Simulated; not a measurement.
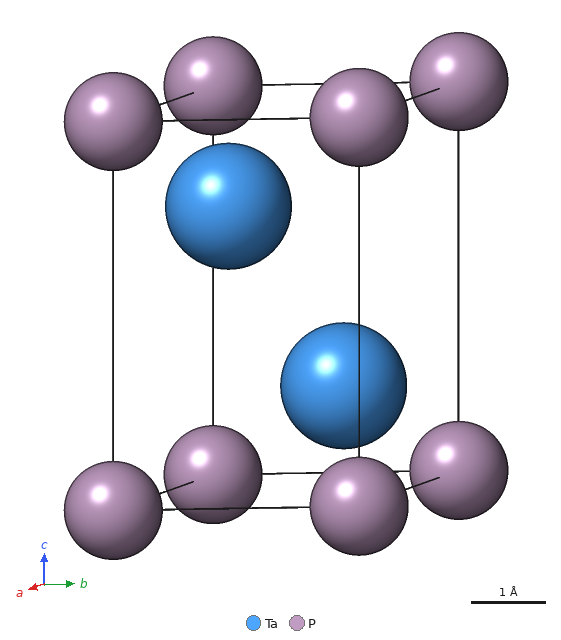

This spheres-only model is shown slightly off an axis. The simulation cell is outlined; an atom on or near a face, edge or corner is repeated at each equivalent position.

```
CELL_PARAMETERS angstrom
3.34777 0.00000 0.00000
-1.67388 2.89925 0.00000
0.00000 0.00000 5.33159
ATOMIC_POSITIONS crystal
Ta 0.33330 0.66670 0.25201
Ta 0.66670 0.33330 0.74799
P 0.00000 0.00000 0.00000
```

Method used: unnamed code, DFT, PAW plane waves, r2SCAN. It ran with a kinetic-energy cutoff of 500 eV, k-points on a 12×12×7 grid, Fermi-Dirac smearing of 0.1 eV, no spin polarisation.

Give the Bader charge of each element.

Ta +0.84 e; P -1.69 e.

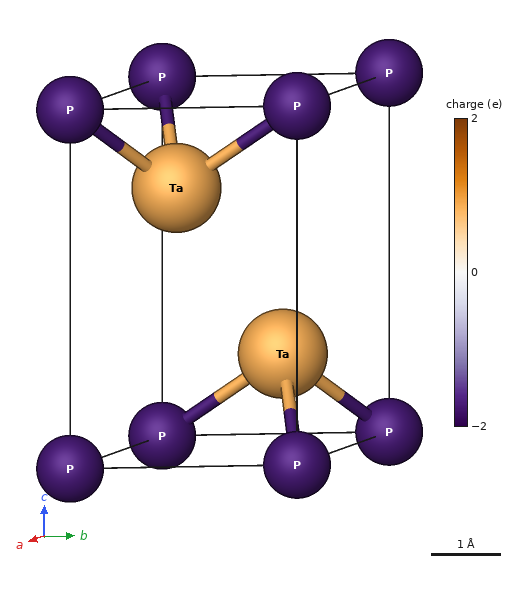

The atoms coloured by those charges.

The geometry is that of a generated cell, made by putting these elements into a known structure type (the compound may or may not exist in this form), without relaxation. It was the input of a calculation with the program.

At this level of theory the cell isn't at rest (compressed, at 6 GPa and force components up to 2.6 eV/Å), so its distances can differ from those at equilibrium, the more so the softer the solid.

The run behind this (3 atoms in its input) needed 42 s of wall time on one thread (processor not recorded). The program was a development build.
